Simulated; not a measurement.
Band-structure calculation, with input and output: AlGaP2

AlGaP2 (P-4m2, 4 atoms in the cell), computed with DFT, PBE, plane waves, PAW, no spin polarisation.

The structure was built on a prototype by a generator; it need not be a known phase. The geometry comes from this level: r2SCAN (a point of a series of strains). It belongs to a series of runs on one base structure; here: biaxial_xy strain -3.6%. Figures and captions count atoms from 1; the log counts them from 0 in places.

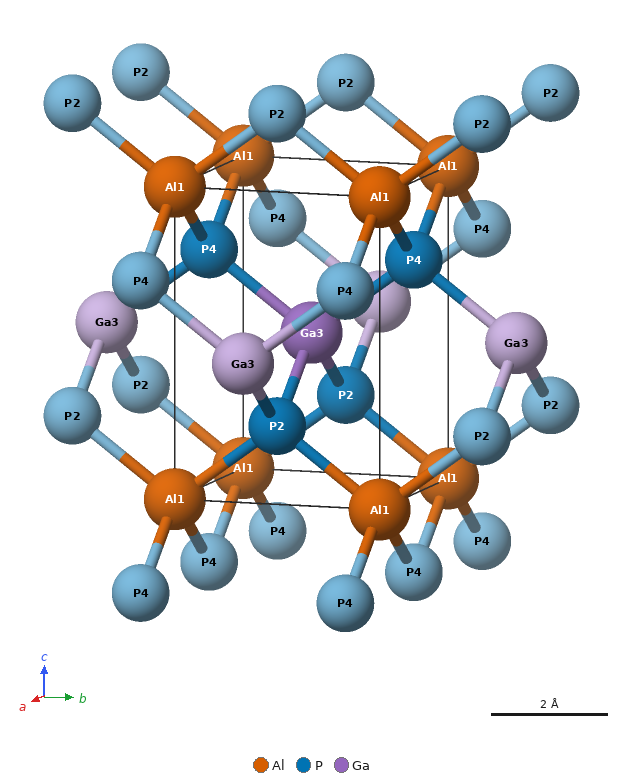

The structure as given in the input (ball-and-stick view of the cell of the calculation, seen slightly off an axis; neighbours outside the cell are drawn fainter; atoms are numbered from 1 in the order of the input).

### Input file
```yaml
crystal:
  lattice:
    - [3.7290345679, 0.0, 0.0]
    - [0.0, 3.7290345679, 0.0]
    - [0.0, 0.0, 5.4586812611]
  atoms:
    - { symbol: Al, position: [0.0, 0.0, 0.0] }
    - { symbol: P, position: [0.0, 0.5, 0.2505423195] }
    - { symbol: Ga, position: [0.5, 0.5, 0.5] }
    - { symbol: P, position: [0.5, 0.0, 0.7494576805] }
kpoints:
  mp_grid: { grid: [6, 6, 6] }
  band_path:
    path:
      - [0.0, 0.0, 0.0]
      - [0.0, 0.5, 0.0]
      - [0.5, 0.5, 0.0]
      - [0.0, 0.0, 0.5]
      - [0.0, 0.5, 0.5]
      - [0.5, 0.5, 0.5]
      - [0.45, 0.45, 0.0]
      - [0.0, 0.0, 0.05]
    npoints: 1
hamiltonian:
  xc: pbe
scf:
  occupations: { method: fermi_dirac, width: 0.02 }
  n_extra_bands: 5
output:
  forces: true
  stress: true
  eigenvalues: true
```

### The program's output
```
scf.n_extra_bands = 5 over 13 filled bands (N_el = 26.0): the run solves 18 bands
Engine: dft, aarch64-unknown-linux-gnu
Pseudopotentials: kind: paw
Pseudopotential: Al, paw, valence charge 3, recommended cutoff 420 eV (normal), Al.paw
Pseudopotential: P, paw, valence charge 5, recommended cutoff 420 eV (normal), P.paw
Pseudopotential: Ga, paw, valence charge 13, recommended cutoff 420 eV (normal), Ga.paw
Functional definition: PBE
  parameter kappa = 0.804
  parameter beta = 0.06672455060314922
  exchange = pbe_x(kappa = kappa, mu = beta*pi^2/3)
  correlation = pbe_c(beta = beta)
Crystal: 4 atoms, lattice volume = 75.907 Å³
Basis set: ecut = 420 eV, 1467 PW (Γ), exchange–correlation on 50×50×80 points (8 copies of the dense FFT grid, shifted against one another)
Bands: 18, of which v1, the nominal top of the filled ones, is band 13 counted from 1 (12 counted from 0)
Symmetry: 8 space group operations
Space group: P-4m2 (ITA 115), of the structure as read, at distance tolerance 4.2e-5 Å
k-points: 40 of 216 (time reversal used)
Non-local potential: Al, projectors of the file, l = 0: 2, l = 1: 2, l = 2: 1
Non-local potential: P, projectors of the file, l = 0: 2, l = 1: 2, l = 2: 2
Non-local potential: Ga, projectors of the file, l = 0: 2, l = 1: 2, l = 2: 3, l = 3: 1
PAW form: soft (Blöchl's): semilocal exchange-correlation on the pseudo side does not see the compensation charge
PAW one-centre angular grid: Al, 110 points (default); XC on 64 Gauss nodes
PAW one-centre angular grid: P, 110 points (default); XC on 64 Gauss nodes
PAW one-centre angular grid: Ga, 590 points (default); XC on 64 Gauss nodes
Initial density: superposition of atomic densities (neutral atoms: chi_scale 0, normalization atom), corrected by the library's trained network
Initial wavefunctions: pseudopotential atomic-orbital guess
Functional: x = pbe(κ = 0.804, μ = 0.2195149727645171), c = pbe(β = 0.06672455060314922)
SCF iter   1: F=—  HF=-5833.764348 eV  |F-HF|=—  |Δ(HF+E_count)|=         —  Δρ=1.25e-3  dr2=1.74e-3  ethr=1.77e-3  ⟨swp⟩=7.8  Hψ=4705  notcnv=0
preconditioner: auto → none  [insulator: Δε(μ)=1.315 eV  Ē_g=12.908 eV  σ=0.020 eV  W_gap=1.00  n_scr=14 (ndim 8)  ℏωp=21.7 eV  f_vac=0.000  D(μ)=0.00/eV (n_scr^D=0)  ε∞_Penn≈3.8]
SCF iter   2: F=—  HF=-5833.761868 eV  |F-HF|=—  |Δ(HF+E_count)|=   2.48e-3  Δρ=9.75e-4  dr2=4.26e-4  ethr=6.70e-6  ⟨swp⟩=2.8  Hψ=1786  notcnv=0  defer=40
SCF iter   3: F=—  HF=-5833.761737 eV  |F-HF|=—  |Δ(HF+E_count)|=   1.32e-4  Δρ=3.25e-4  dr2=4.07e-5  ethr=1.64e-6  ⟨swp⟩=2.1  Hψ=1183  notcnv=0  defer=40
SCF iter   4: F=—  HF=-5833.761753 eV  |F-HF|=—  |Δ(HF+E_count)|=   1.69e-5  Δρ=7.64e-5  dr2=4.43e-6  ethr=1.56e-7  ⟨swp⟩=2.0  Hψ=932  notcnv=0  defer=40
SCF iter   5: F=—  HF=-5833.761757 eV  |F-HF|=—  |Δ(HF+E_count)|=   4.09e-6  Δρ=3.56e-5  dr2=2.18e-6  ethr=1.70e-8  ⟨swp⟩=2.6  Hψ=1160  notcnv=0  defer=40
SCF iter   6: F=-5833.761757 eV  HF=-5833.761757 eV  |F-HF|=1.00e-7  |Δ(HF+E_count)|=   5.67e-7  Δρ=1.44e-5  dr2=8.48e-8  ethr=3.85e-10  ⟨swp⟩=8.3  Hψ=4144  notcnv=0
SCF 1 converged in 6 iterations: F = -5833.761757 eV  dr2 = 8.48e-8
  greatest PAW one-centre occupation: 0.994 electrons in one spin orbital (limit 2), on the Ga atom at site 2 (counted from 0), in its partial waves of l = 2
```

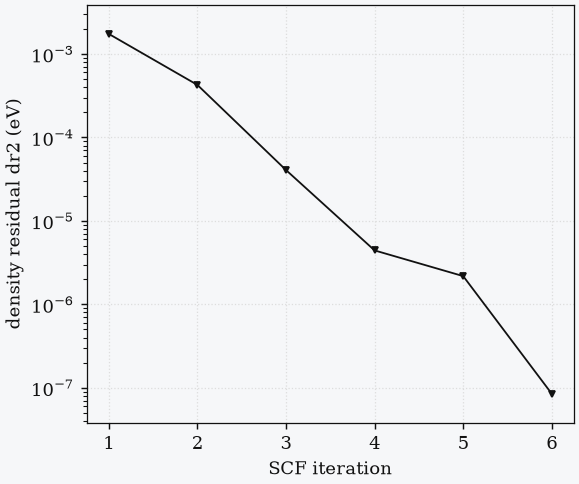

Convergence of the self-consistent field: density residual dr2 against the SCF iteration. The residual falls at every step.

```
NSCF: frozen V_eff on 8 k-points
SCF converged after 6 iterations
Free energy (F): -5833.761757 eV
Harris-Foulkes:  -5833.761757 eV  (|F-HF|=1.00e-7)
Internal energy: -5833.761757 eV  (E = F + TS)
E sigma→0 (E₀):  -5833.761757 eV
Fermi energy:    7.565752 eV
--- Per-component energies (eV) ---
  E_band       = -45.634589
  E_kinetic    = 284.734409
  E_local      = -2550.182169  (includes V_loc(G=0)·N_el)
  E_nonlocal   = 504.368374
  E_hartree    = 1178.547884
  E_xc         = -234.382016
  E_vxc        = -211.780940  (∫ρ·V_xc dr)
  E_paw        = -3595.237527  (= ΣΔE_a)
  E_vpaw       = -429.859777  (= ΣTr[D̂ρ^β])
  E_aug_tail   = -0.000112  (compensation charges beyond the density's cutoff)
  E_ewald      = -1421.610600
  E_smearing   = -0.000000  (= −TS)
  E_closure    = -0.000000  (closes the sum)
  Σ components = -5833.761757   (vs F -5833.761757, Δ=0.00e0)
--- Forces (eV/Å), atoms counted from 1 ---
  atom   1  Al    -0.00000000     0.00000000     0.00000000
  atom   2  P      0.00000000     0.00000000    -0.08173156
  atom   3  Ga    -0.00000000     0.00000000     0.00000000
  atom   4  P      0.00000000     0.00000000     0.08173156
  max |Σ_I F_I| component: 4.86e-17 eV/Å
--- Stress (GPa, compression-positive) ---
       10.256694       0.000000      -0.000000
        0.000000      10.256694       0.000000
       -0.000000       0.000000       7.597302
  P = ⅓ Tr σ = 9.3702 GPa (93.702 kbar)
--- Band table (eV; the first three rows and the last of 40) ---
  k-point 0: bands = ["-7.6704", "-7.5539", "-7.5539", "-7.4958", "-7.4617", "-5.6364", "-2.7904", "0.3757", "4.4279", "4.4279", "6.6498", "6.9016", "6.9016", "8.5324", "8.9304", "10.1907", "11.0808", "11.0808"]
  k-point 1: bands = ["-7.6724", "-7.5540", "-7.5540", "-7.4951", "-7.4617", "-5.5247", "-3.1648", "0.8868", "4.5337", "4.5337", "6.0259", "6.6147", "6.6147", "8.5617", "9.2757", "10.7262", "10.8434", "11.5181"]
  k-point 2: bands = ["-7.6761", "-7.5544", "-7.5544", "-7.4939", "-7.4617", "-5.2041", "-3.8745", "1.9943", "4.7998", "4.8400", "4.8400", "6.0115", "6.0115", "8.8701", "9.9278", "10.1699", "11.4786", "12.5654"]
  k-point 39: bands = ["-7.6351", "-7.6351", "-7.5118", "-7.5052", "-7.4615", "-2.5524", "-2.5524", "0.3201", "1.5251", "3.0505", "3.3140", "3.4508", "3.4508", "11.0866", "11.0866", "12.0209", "12.4185", "12.5496"]
```

### File bands.tsv
```
# k_distance	band_0	band_1	band_2	band_3	band_4	band_5	band_6	band_7	band_8	band_9	band_10	band_11	band_12	band_13	band_14	band_15	band_16	band_17
# fermi_ev = 7.565752
# lock_threshold_ev = 1e-6
# [0, 0, 0] at k_distance = 0.000000
# [0, 0.5, 0] at k_distance = 0.842468
# [0.5, 0.5, 0] at k_distance = 1.684936
# [0, 0, 0.5] at k_distance = 3.008088
# [0, 0.5, 0.5] at k_distance = 3.850556
# [0.5, 0.5, 0.5] at k_distance = 4.693024
# [0.45, 0.45, 0] at k_distance = 5.280749
# [0, 0, 0.05] at k_distance = 6.354580
# levels_relative_to = fermi_ev
# free_energy_ev = -5833.761757
# largest_residual_norms_ev = 2.783e-4 2.761e-4 2.352e-4 1.435e-3 1.785e-4 9.588e-4 7.442e-4 1.243e-3 1.119e-3 8.522e-4 1.267e-3 1.013e-3 1.379e-3 1.493e-3 9.496e-4 1.230e-3 1.561e-3 2.103e-3
0.000000	-15.236138	-15.119606	-15.119606	-15.061531	-15.027484	-13.202129	-10.356135	-7.190098	-3.137831	-3.137831	-0.915976	-0.664198	-0.664198	0.966614	1.364639	2.624965	3.515051	3.515051
0.842468	-15.210184	-15.173583	-15.116433	-15.045405	-15.039127	-11.440021	-11.112485	-6.260836	-5.432313	-4.243594	-4.194713	-1.662717	-1.659232	3.014117	3.059489	5.013815	5.419359	5.453804
1.684936	-15.197572	-15.197572	-15.077456	-15.071623	-15.029137	-10.192107	-10.192107	-7.510006	-6.375495	-3.449131	-3.388188	-3.388188	-3.345603	0.662886	0.662886	0.741361	1.758240	10.478039
3.008088	-15.243626	-15.120260	-15.120260	-15.059125	-15.027457	-12.419893	-11.946538	-4.555777	-3.817370	-2.363730	-2.363730	-2.042746	-2.042746	1.698635	2.058548	3.279840	3.305607	6.088726
3.850556	-15.216565	-15.173980	-15.116918	-15.045319	-15.036112	-11.286969	-10.937267	-7.441781	-6.874771	-1.929219	-1.854552	-1.609322	-1.545202	1.194561	2.244242	3.707681	3.964681	4.114529
4.693024	-15.200876	-15.200876	-15.077551	-15.070915	-15.027247	-10.118141	-10.118141	-7.245634	-6.040602	-4.515254	-4.251751	-4.114963	-4.114963	3.520898	3.520898	4.455161	4.852776	4.983820
5.280749	-15.197537	-15.196124	-15.080072	-15.070371	-15.029830	-10.357452	-10.187072	-7.383480	-6.269415	-3.516825	-3.507693	-3.354959	-3.322720	0.644917	0.880120	0.972147	1.900946	9.676833
6.354580	-15.236343	-15.119627	-15.119627	-15.061465	-15.027484	-13.192000	-10.395288	-7.138571	-3.128279	-3.128279	-0.981719	-0.692831	-0.692831	0.958915	1.409911	2.682233	3.534037	3.557260
```

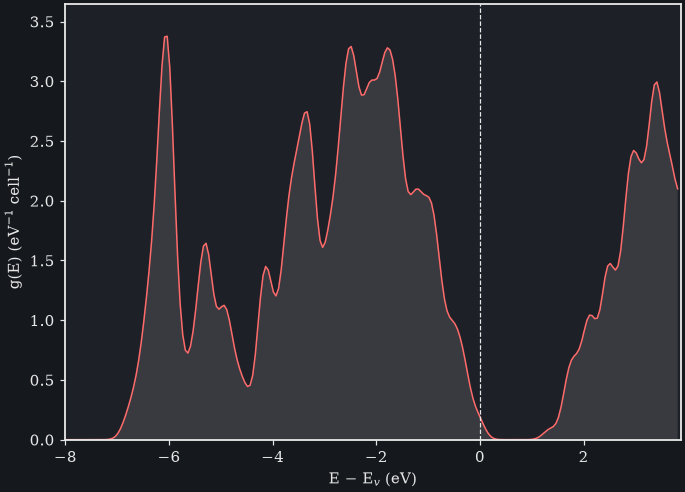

Density of states (the curve is built from the levels of the k mesh with Gaussians 0.3 eV wide, which also blur the band edges), with energies from the valence-band top. There is a gap of 1.33 eV on the k-point mesh. Small ripples come from the finite k-point mesh.

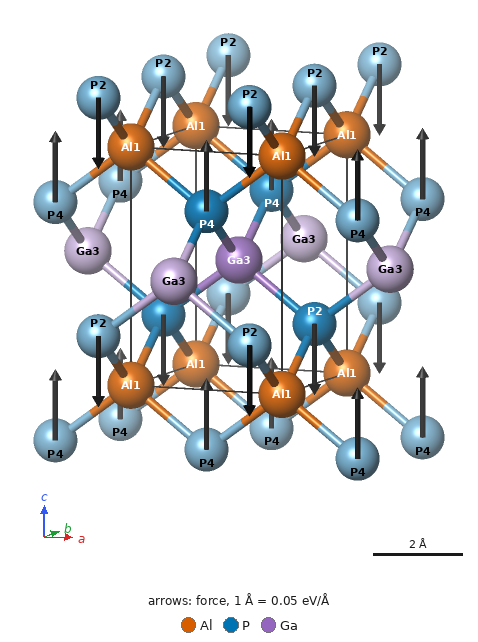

Forces on the atoms as black arrows (ball-and-stick view of the cell of the calculation, seen slightly off an axis; neighbours outside the cell are drawn fainter; atoms are numbered from 1 in the order of the input). The largest act on P2, P4 (0.08 eV/Å). The geometry is not a stationary point of this energy.

### Summary

- outcome: converged
- space group (tolerance 0.01 Å): P-4m2 (115)
- electrons treated: 26
- free energy: −5833.7618 eV
- Fermi energy: 7.566 eV
- gap on the k-point mesh: 1.33 eV
- pressure: 9.37 GPa
- largest force (length of the vector): 0.082 eV/Å
- hardware: 4 threads of an Arm (aarch64) CPU, shared host
- wall time: 2.6 s (CPU time 9.7 s)
- peak memory: 0.41 GiB

### Notes

The cell is under a pressure of 9.4 GPa at this level, so it is not at its equilibrium volume.
